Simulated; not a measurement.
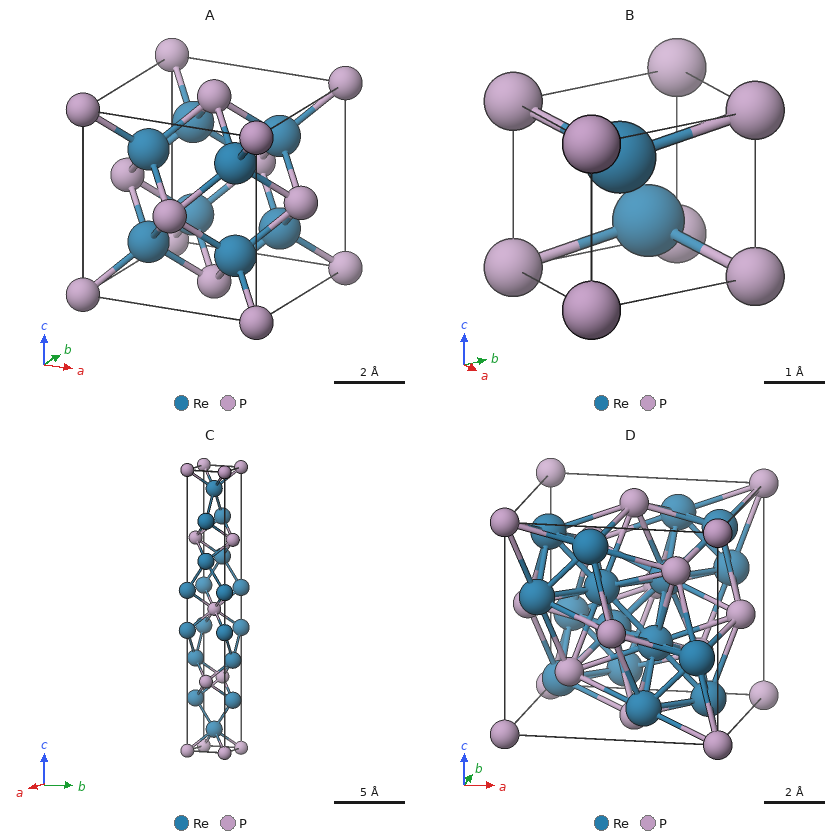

Four structures of Re2P, each relaxed to rest (conventional cells in solid outline, small ones repeated, each panel with its own scale). Method: DFT PBE, scalar-relativistic, plane waves, PAW, without spin polarisation.

Give the type and space group of each panel.

Answer. A: antifluorite, Fm-3m; B: 3 atoms a cell on a primitive hexagonal lattice, P-3m1; C: 12 atoms a cell on a body-centred tetragonal lattice, I4_1/amd; D: cubic Laves phase (C15, MgCu₂ type), Fd-3m.

Which of these is lowest in energy, and how far above it do the others lie?

Answer. B, then C (+195 meV/atom), A (+280 meV/atom) and D (+1036 meV/atom), energies at zero smearing.

Collect the results in a table.

Answer.
| panel | structure | E − E(lowest) (meV/atom) | volume (Å³/atom) | gap (eV) |
| --- | --- | --- | --- | --- |
| B | P-3m1 | 0 | 14.0 | metal |
| C | I4_1/amd | 195 | 14.3 | metal |
| A | Fm-3m | 280 | 15.0 | metal |
| D | Fd-3m | 1036 | 16.4 | metal |

Some of these may be structure types tried for this composition rather than known phases, and the most stable form need not be among them. Gaps are taken on the k-mesh or band path of each run.

Timing: 4 timed runs behind this (PBE cell relaxation; inputs of 3 to 6 atoms) took 17 s to 12 min of wall time each, on one thread of various Arm Neoverse processors. Launch command: `dft run input.yaml --threads 1 --pin off --max-ram 2560MiB --backend cpu --events-out ev --progress --plain --runs-dir out`. The hosts were shared with other jobs. The program was a development build.
